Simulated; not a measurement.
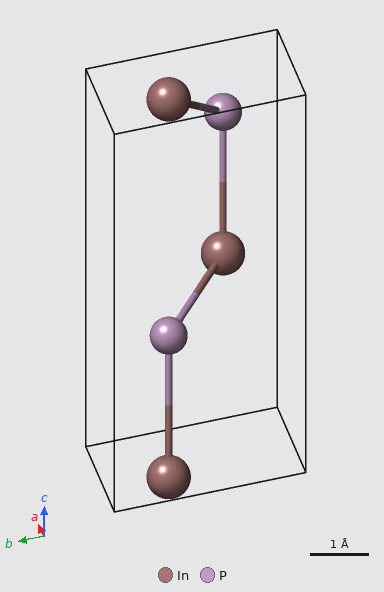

Ball-and-stick representation of a periodic structure, projected from a general direction. The wireframe shows the conventional unit cell.

InP, space group P6_3mc (No. 186), a = 4.17 Å, b = 4.17 Å, c = 6.84 Å, α = 90.00°, β = 90.00°, γ = 120.00°.

The calculation used an electronic-structure code, DFT, PBEsol, plane waves, PAW, with a 420 eV plane-wave basis, a 6×6×4 mesh of k-points, no spin polarisation.

Question: Is it conducting or gapped at this level?

Answer: A semiconductor at this level, with a gap of 0.55 eV, direct.

Question: Which way would the volume go on relaxing?

Answer: The computed pressure is -1.0 GPa (stretched: it would shrink).

The cell started as a structure type filled with these elements by a generator (whether the compound takes this form wasn't checked). Earlier steps of the study may have refined or changed the cell and positions. The program was used for an electronic-structure calculation on it.

The PBEsol single point behind this (4 atoms in its input) took 2.8 s of wall time on 4 threads of Arm Neoverse N1, with a peak memory of 0.36 GiB. The host was shared, and the program was a development build.
